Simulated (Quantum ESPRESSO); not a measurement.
## Run report: C, geometry relaxation

The run: geometry relaxation of C (2 atoms in the cell). Method and program: Kohn-Sham DFT of a periodic cell, PBE, SSSP 1.3 efficiency PBE, no spin polarisation (Quantum ESPRESSO 7.5).

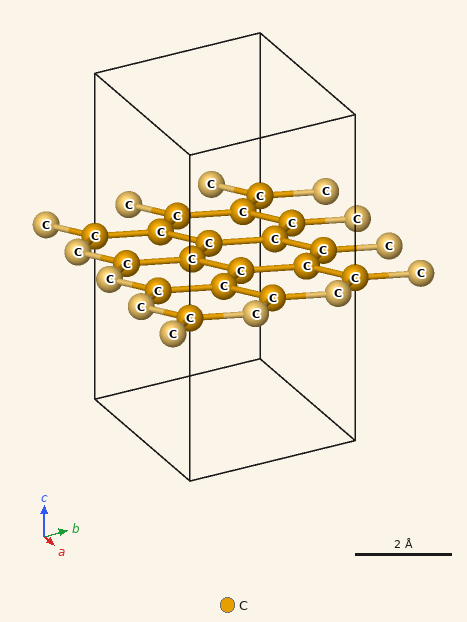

The input geometry (ball-and-stick view of the 3 × 2 repeat of the cell, with the vacuum cut short, seen slightly off an axis; neighbours outside the cell are drawn fainter). Near neighbours in the crystal (not all of them lie inside the picture): C has 3 C at 1.42 Å.

### Input
```
&CONTROL
  calculation = 'relax'
  prefix = 'pwscf'
  outdir = './tmp'
  pseudo_dir = './pseudo'
  tprnfor = .true.
  disk_io = 'low'
  nstep = 40
  forc_conv_thr = 0.0004
  etot_conv_thr = 1d-05
/
&SYSTEM
  ibrav = 0
  nat = 2
  ntyp = 1
  ecutwfc = 55
  ecutrho = 440
  nbnd = 9
  occupations = 'smearing'
  smearing = 'mv'
  degauss = 0.00734986
/
&ELECTRONS
  conv_thr = 4d-10
  electron_maxstep = 120
  mixing_beta = 0.5
/
&IONS
  ion_dynamics = 'bfgs'
/
ATOMIC_SPECIES
C     12.0110 C.pbe-n-kjpaw_psl.1.0.0.UPF
CELL_PARAMETERS angstrom
   2.4610000000    0.0000000000    0.0000000000
  -1.2305000000    2.1312885187    0.0000000000
   0.0000000000    0.0000000000   16.0000000000
ATOMIC_POSITIONS crystal
C      0.0000000000    0.0000000000    0.5000000000
C      0.3333333333    0.6666666667    0.5000000000
K_POINTS automatic
18 18 1 0 0 0
```

Hardware: 1 thread of Intel Xeon (Sapphire Rapids), 64 GiB of memory available, shared host.

Command:
```bash
OMP_NUM_THREADS=1 pw.x -in pw.in > pw.out
```

### Output
```
This program is part of the open-source Quantum ESPRESSO suite
     for quantum simulation of materials; please cite
         "P. Giannozzi et al., J. Phys.:Condens. Matter 21 395502 (2009);
         "P. Giannozzi et al., J. Phys.:Condens. Matter 29 465901 (2017);
         "P. Giannozzi et al., J. Chem. Phys. 152 154105 (2020);
          URL
     in publications or presentations arising from this work. More details at

     file C.pbe-n-kjpaw_psl.1.0.0.UPF: wavefunction(s)  2S 2P renormalized
     Message from routine setup:
     using ibrav=0 with symmetry is DISCOURAGED, use correct ibrav instead

     G-vector sticks info
     --------------------
     sticks:   dense  smooth     PW     G-vecs:    dense   smooth      PW
     Sum         649     313    109                88257    30935    5505

     Using Slab Decomposition

     bravais-lattice index     =            0
     lattice parameter (alat)  =       4.6506  a.u.
     unit-cell volume          =     566.3311 (a.u.)^3
     number of atoms/cell      =            2
     number of atomic types    =            1
     number of electrons       =         8.00
     number of Kohn-Sham states=            9
     kinetic-energy cutoff     =      55.0000  Ry
     charge density cutoff     =     440.0000  Ry
     scf convergence threshold =      4.0E-10
     mixing beta               =       0.5000
     number of iterations used =            8  plain     mixing
     energy convergence thresh.=      1.0E-05
     force convergence thresh. =      4.0E-04
     Exchange-correlation= SLA  PW   PBX  PBC
                           (   1   4   3   4   0   0   0)
     nstep                     =           40

     celldm(1)=   4.650616  celldm(2)=   0.000000  celldm(3)=   0.000000
     celldm(4)=   0.000000  celldm(5)=   0.000000  celldm(6)=   0.000000

     crystal axes: (cart. coord. in units of alat)
               a(1) = (   1.000000   0.000000   0.000000 )
               a(2) = (  -0.500000   0.866025   0.000000 )
               a(3) = (   0.000000   0.000000   6.501422 )

     reciprocal axes: (cart. coord. in units 2 pi/alat)
               b(1) = (  1.000000  0.577350 -0.000000 )
               b(2) = (  0.000000  1.154701  0.000000 )
               b(3) = (  0.000000 -0.000000  0.153812 )

     PseudoPot. # 1 for C  read from file:
     C.pbe-n-kjpaw_psl.1.0.0.UPF
     Pseudo is Projector augmented-wave + core cor, Zval =  4.0
     Generated using "atomic" code by A. Dal Corso  v.5.1
     Shape of augmentation charge: PSQ
     Using radial grid of 1073 points,  4 beta functions with:
                l(1) =   0
                l(2) =   0
                l(3) =   1
                l(4) =   1
     Q(r) pseudized with 0 coefficients

     atomic species   valence    mass     pseudopotential
     C                 4.00    12.01100     C ( 1.00)

     24 Sym. Ops., with inversion, found (12 have fractional translation)

   Cartesian axes

     site n.     atom                  positions (alat units)
         1        C      tau(   1) = (   0.0000000   0.0000000   3.2507111  )
         2        C      tau(   2) = (  -0.0000000   0.5773503   3.2507111  )

     number of k points=    37  Marzari-Vanderbilt smearing, width (Ry)=  0.0073
                       cart. coord. in units 2pi/alat
        k(    1) = (   0.0000000   0.0000000   0.0000000), wk =   0.0061728
        k(    2) = (   0.0000000   0.0641500   0.0000000), wk =   0.0370370
        k(    3) = (   0.0000000   0.1283001   0.0000000), wk =   0.0370370
        k(    4) = (   0.0000000   0.1924501   0.0000000), wk =   0.0370370
        k(    5) = (   0.0000000   0.2566001   0.0000000), wk =   0.0370370
        k(    6) = (   0.0000000   0.3207501   0.0000000), wk =   0.0370370
        k(    7) = (   0.0000000   0.3849002   0.0000000), wk =   0.0370370
        k(    8) = (   0.0000000   0.4490502   0.0000000), wk =   0.0370370
        k(    9) = (   0.0000000   0.5132002   0.0000000), wk =   0.0370370
        k(   10) = (   0.0000000  -0.5773503   0.0000000), wk =   0.0185185
        k(   11) = (   0.0555556   0.0962250   0.0000000), wk =   0.0370370
        k(   12) = (   0.0555556   0.1603751   0.0000000), wk =   0.0740741
        k(   13) = (   0.0555556   0.2245251   0.0000000), wk =   0.0740741
        k(   14) = (   0.0555556   0.2886751   0.0000000), wk =   0.0740741
        k(   15) = (   0.0555556   0.3528252   0.0000000), wk =   0.0740741
        k(   16) = (   0.0555556   0.4169752   0.0000000), wk =   0.0740741
        k(   17) = (   0.0555556   0.4811252   0.0000000), wk =   0.0740741
        k(   18) = (   0.0555556   0.5452753   0.0000000), wk =   0.0740741
        k(   19) = (   0.1111111   0.1924501   0.0000000), wk =   0.0370370
        k(   20) = (   0.1111111   0.2566001   0.0000000), wk =   0.0740741
        k(   21) = (   0.1111111   0.3207501   0.0000000), wk =   0.0740741
        k(   22) = (   0.1111111   0.3849002   0.0000000), wk =   0.0740741
        k(   23) = (   0.1111111   0.4490502   0.0000000), wk =   0.0740741
        k(   24) = (   0.1111111   0.5132002   0.0000000), wk =   0.0740741
        k(   25) = (   0.1111111   0.5773503   0.0000000), wk =   0.0370370
        k(   26) = (   0.1666667   0.2886751   0.0000000), wk =   0.0370370
        k(   27) = (   0.1666667   0.3528252   0.0000000), wk =   0.0740741
        k(   28) = (   0.1666667   0.4169752   0.0000000), wk =   0.0740741
        k(   29) = (   0.1666667   0.4811252   0.0000000), wk =   0.0740741
        k(   30) = (   0.1666667   0.5452753   0.0000000), wk =   0.0740741
        k(   31) = (   0.2222222   0.3849002   0.0000000), wk =   0.0370370
        k(   32) = (   0.2222222   0.4490502   0.0000000), wk =   0.0740741
        k(   33) = (   0.2222222   0.5132002   0.0000000), wk =   0.0740741
        k(   34) = (   0.2222222   0.5773503   0.0000000), wk =   0.0370370
        k(   35) = (   0.2777778   0.4811252   0.0000000), wk =   0.0370370
        k(   36) = (   0.2777778   0.5452753   0.0000000), wk =   0.0740741
        k(   37) = (   0.3333333   0.5773503   0.0000000), wk =   0.0123457

     Dense  grid:    88257 G-vectors     FFT dimensions: (  36,  36, 216)

     Smooth grid:    30935 G-vectors     FFT dimensions: (  24,  24, 144)

     Initial potential from superposition of free atoms

     starting charge       7.9999, renormalised to       8.0000

     negative rho (up, down):  3.725E-06 0.000E+00
     Starting wfcs are    8 randomized atomic wfcs +    1 random wfcs

     Self-consistent Calculation

     iteration #  1     ecut=    55.00 Ry     beta= 0.50
     Davidson diagonalization with overlap
     ethr =  1.00E-02,  avg # of iterations =  7.8

     negative rho (up, down):  1.052E-05 0.000E+00

     total energy              =     -36.87763174 Ry
     estimated scf accuracy    <       0.20193905 Ry

     iteration #  2     ecut=    55.00 Ry     beta= 0.50
     Davidson diagonalization with overlap
     ethr =  2.52E-03,  avg # of iterations =  2.9

     negative rho (up, down):  2.775E-05 0.000E+00

     total energy              =     -36.88415209 Ry
     estimated scf accuracy    <       0.01816246 Ry

     iteration #  3     ecut=    55.00 Ry     beta= 0.50
     Davidson diagonalization with overlap
     c_bands:  1 eigenvalues not converged
     ethr =  2.27E-04,  avg # of iterations =  7.4

     negative rho (up, down):  3.412E-05 0.000E+00

     total energy              =     -36.88712244 Ry
     estimated scf accuracy    <       0.00058777 Ry

     iteration #  4     ecut=    55.00 Ry     beta= 0.50
     Davidson diagonalization with overlap
     ethr =  7.35E-06,  avg # of iterations =  5.9

     negative rho (up, down):  2.919E-05 0.000E+00

     total energy              =     -36.88715205 Ry
     estimated scf accuracy    <       0.00008293 Ry

     iteration #  5     ecut=    55.00 Ry     beta= 0.50
     Davidson diagonalization with overlap
     ethr =  1.04E-06,  avg # of iterations =  3.5

     negative rho (up, down):  2.821E-05 0.000E+00

     total energy              =     -36.88716824 Ry
     estimated scf accuracy    <       0.00000065 Ry

     iteration #  6     ecut=    55.00 Ry     beta= 0.50
     Davidson diagonalization with overlap
     ethr =  8.09E-09,  avg # of iterations =  2.4

     negative rho (up, down):  2.818E-05 0.000E+00

     total energy              =     -36.88716839 Ry
     estimated scf accuracy    <       0.00000014 Ry

     iteration #  7     ecut=    55.00 Ry     beta= 0.50
     Davidson diagonalization with overlap
     ethr =  1.79E-09,  avg # of iterations =  2.0

     negative rho (up, down):  2.849E-05 0.000E+00

     End of self-consistent calculation

          k = 0.0000 0.0000 0.0000 (  3983 PWs)   bands (ev):

   -21.4307  -9.5158  -4.9041  -4.9041   1.3519   2.1817   2.4925   4.1412
     4.8916

          k = 0.0000 0.0642 0.0000 (  3959 PWs)   bands (ev):

   -21.3576  -9.4282  -5.2025  -5.0615   1.4514   2.2823   2.5939   4.2412
     4.9906

          k = 0.0000 0.1283 0.0000 (  3961 PWs)   bands (ev):

   -21.1385  -9.1663  -6.0222  -5.4797   1.7502   2.5838   2.8980   4.5409
     5.2872

          k = 0.0000 0.1925 0.0000 (  3947 PWs)   bands (ev):

   -20.7745  -8.7333  -7.1997  -6.0424   2.2480   3.0854   3.4049   5.0387
     5.7769

          k = 0.0000 0.2566 0.0000 (  3913 PWs)   bands (ev):

   -20.2675  -8.5783  -8.1356  -6.6404   2.9441   3.7834   4.1144   5.7115
     6.2235

          k = 0.0000 0.3208 0.0000 (  3908 PWs)   bands (ev):

   -19.6205 -10.0432  -7.3849  -7.1974   3.8367   4.5013   4.8476   5.0249
     6.1374

          k = 0.0000 0.3849 0.0000 (  3902 PWs)   bands (ev):

   -18.8385 -11.5169  -7.6654  -6.5043   3.0824   4.9190   5.8091   5.9133
     6.1646

          k = 0.0000 0.4491 0.0000 (  3896 PWs)   bands (ev):

   -17.9310 -12.9446  -8.0157  -5.5458   1.5997   5.7176   6.2437   7.0959
     7.4639

          k = 0.0000 0.5132 0.0000 (  3864 PWs)   bands (ev):

   -16.9276 -14.2697  -8.2315  -4.6530   0.3731   5.6292   7.6905   8.5699
     8.9800

          k = 0.0000-0.5774 0.0000 (  3832 PWs)   bands (ev):

   -16.1635 -15.1424  -8.3043  -4.2255  -0.1686   5.5934   9.2561   9.4021
    10.1081

          k = 0.0556 0.0962 0.0000 (  3973 PWs)   bands (ev):

   -21.2114  -9.2534  -5.7345  -5.3766   1.6506   2.4833   2.7966   4.4411
     5.1887

          k = 0.0556 0.1604 0.0000 (  3941 PWs)   bands (ev):

   -20.9199  -8.9059  -6.6802  -5.9209   2.0491   2.8850   3.2022   4.8402
     5.5847

          k = 0.0556 0.2245 0.0000 (  3923 PWs)   bands (ev):

   -20.4844  -8.3902  -7.9161  -6.5446   2.6463   3.4857   3.8105   5.4346
     6.1677

          k = 0.0556 0.2887 0.0000 (  3915 PWs)   bands (ev):

   -19.9074  -9.3116  -7.7150  -7.1491   3.4411   4.2736   4.6211   5.3503
     6.2515

          k = 0.0556 0.3528 0.0000 (  3905 PWs)   bands (ev):

   -19.1928 -10.7657  -7.6770  -6.8963   3.7995   4.4310   5.3109   5.6312
     6.3571

          k = 0.0556 0.4170 0.0000 (  3885 PWs)   bands (ev):

   -18.3475 -12.2085  -8.0945  -5.9675   2.2918   5.6007   6.1724   6.4951
     6.8598

          k = 0.0556 0.4811 0.0000 (  3870 PWs)   bands (ev):

   -17.3866 -13.5857  -8.3817  -5.0121   0.9159   5.9980   7.0126   7.8733
     8.2726

          k = 0.0556 0.5453 0.0000 (  3855 PWs)   bands (ev):

   -16.3900 -14.7954  -8.5279  -4.2771  -0.0384   5.9308   8.5569   9.4158
     9.8865

          k = 0.1111 0.1925 0.0000 (  3921 PWs)   bands (ev):

   -20.5569  -8.4754  -7.5818  -6.6300   2.5471   3.3861   3.7093   5.3377
     6.0810

          k = 0.1111 0.2566 0.0000 (  3906 PWs)   bands (ev):

   -20.0514  -8.7213  -7.8812  -7.3750   3.2435   4.0845   4.4191   5.7429
     6.0390

          k = 0.1111 0.3208 0.0000 (  3912 PWs)   bands (ev):

   -19.4067 -10.0383  -8.0191  -7.1347   4.1366   4.3395   5.0003   5.3312
     6.9228

          k = 0.1111 0.3849 0.0000 (  3904 PWs)   bands (ev):

   -18.6282 -11.4276  -8.5312  -6.2579   2.8964   5.2232   6.0814   6.4426
     7.1567

          k = 0.1111 0.4491 0.0000 (  3879 PWs)   bands (ev):

   -17.7259 -12.8062  -8.9026  -5.3000   1.4850   6.4866   7.0027   7.3549
     7.7690

          k = 0.1111 0.5132 0.0000 (  3882 PWs)   bands (ev):

   -16.7303 -14.1017  -9.1280  -4.3981   0.2930   6.8650   7.9783   8.7849
     9.2815

          k = 0.1111 0.5774 0.0000 (  3870 PWs)   bands (ev):

   -15.9758 -14.9583  -9.2035  -3.9579  -0.2470   6.8315   9.5131   9.6770
    10.0512

          k = 0.1667 0.2887 0.0000 (  3907 PWs)   bands (ev):

   -19.4782  -9.6420  -8.3006  -7.2147   4.0382   4.5612   4.8798   5.2304
     6.8154

          k = 0.1667 0.3528 0.0000 (  3913 PWs)   bands (ev):

   -18.7695 -10.7565  -9.0673  -6.4056   3.2683   5.0280   5.8653   6.2437
     7.7820

          k = 0.1667 0.4170 0.0000 (  3903 PWs)   bands (ev):

   -17.9328 -12.0151  -9.6016  -5.4838   1.9386   6.2082   7.0284   7.4567
     8.3768

          k = 0.1667 0.4811 0.0000 (  3876 PWs)   bands (ev):

   -16.9850 -13.2949  -9.9392  -4.5221   0.6801   7.5641   8.2497   8.3256
     8.8798

          k = 0.1667 0.5453 0.0000 (  3885 PWs)   bands (ev):

   -16.0076 -14.4510 -10.1041  -3.7540  -0.2448   8.1539   9.1103   9.5273
    10.4820

          k = 0.2222 0.3849 0.0000 (  3905 PWs)   bands (ev):

   -18.0022 -11.5562 -10.0411  -5.5467   2.1164   6.1109   6.9149   7.3572
     8.7873

          k = 0.2222 0.4491 0.0000 (  3893 PWs)   bands (ev):

   -17.1169 -12.5594 -10.7016  -4.5968   0.9435   7.3769   8.0719   8.6696
     9.8143

          k = 0.2222 0.5132 0.0000 (  3884 PWs)   bands (ev):

   -16.1465 -13.6774 -11.0425  -3.6628  -0.1322   8.8009   9.0283   9.7077
    10.1873

          k = 0.2222 0.5774 0.0000 (  3868 PWs)   bands (ev):

   -15.4137 -14.4717 -11.1470  -3.1604  -0.6835   9.2958   9.6375  10.2305
    10.4803

          k = 0.2778 0.4811 0.0000 (  3886 PWs)   bands (ev):

   -16.2016 -13.1875 -11.5861  -3.6403  -0.0682   8.7081   8.8318  10.0758
    10.4615

          k = 0.2778 0.5453 0.0000 (  3892 PWs)   bands (ev):

   -15.2628 -14.0049 -12.0186  -2.7591  -0.9720   8.9185  10.1210  10.9658
    11.4023

          k = 0.3333 0.5774 0.0000 (  3912 PWs)   bands (ev):

   -14.4811 -14.4811 -12.4692  -1.8514  -1.8514   8.7739  11.0671  11.0671
    11.6516

     the Fermi energy is    -1.8375 ev

!    total energy              =     -36.88716842 Ry
     total all-electron energy =      -152.415364 Ry
     estimated scf accuracy    <          3.4E-10 Ry
     smearing contrib. (-TS)   =      -0.00002978 Ry
     internal energy E=F+TS    =     -36.88713864 Ry

     The total energy is F=E-TS. E is the sum of the following terms:
     one-electron contribution =    -170.86590152 Ry
     hartree contribution      =      87.01224189 Ry
     xc contribution           =      -9.28297585 Ry
     ewald contribution        =      68.58371664 Ry
     one-center paw contrib.   =     -12.33421981 Ry

     convergence has been achieved in   7 iterations

     negative rho (up, down):  2.849E-05 0.000E+00

     Forces acting on atoms (cartesian axes, Ry/au):

     atom    1 type  1   force =    -0.00000000    0.00000000    0.00000000
     atom    2 type  1   force =     0.00000000   -0.00000000    0.00000000

     Total force =     0.000000     Total SCF correction =     0.000000

     BFGS Geometry Optimization
     Energy error            =      5.9E-52 Ry
     Gradient error          =      1.7E-26 Ry/Bohr

     bfgs converged in   1 scf cycles and   0 bfgs steps
     (criteria: energy <  1.0E-05 Ry, force <  4.0E-04 Ry/Bohr)

     End of BFGS Geometry Optimization

     Final energy             =     -36.8871684234 Ry
Begin final coordinates

ATOMIC_POSITIONS (crystal)
C                0.0000000000        0.0000000000        0.5000000000
C                0.3333333333        0.6666666667        0.5000000000
End final coordinates

=------------------------------------------------------------------------------=
   JOB DONE.
=------------------------------------------------------------------------------=
```

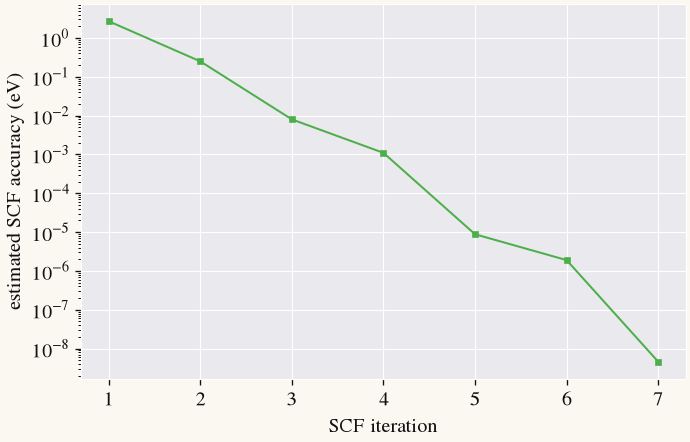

Convergence of the self-consistent field: estimated SCF accuracy against the iteration. The field takes 7 iterations in all.

### Summary

```csv
quantity,value
outcome,converged
electrons treated,8
free energy,−501.8755 eV
Fermi energy,−1.837 eV
gap on the k-point mesh,none (metallic)
final volume,83.92 Å³
largest force (length of the vector),under 0.001 eV/Å
wall time,14 s
peak memory,0.14 GiB
```

### Remarks

Notes on the run: negative rho.
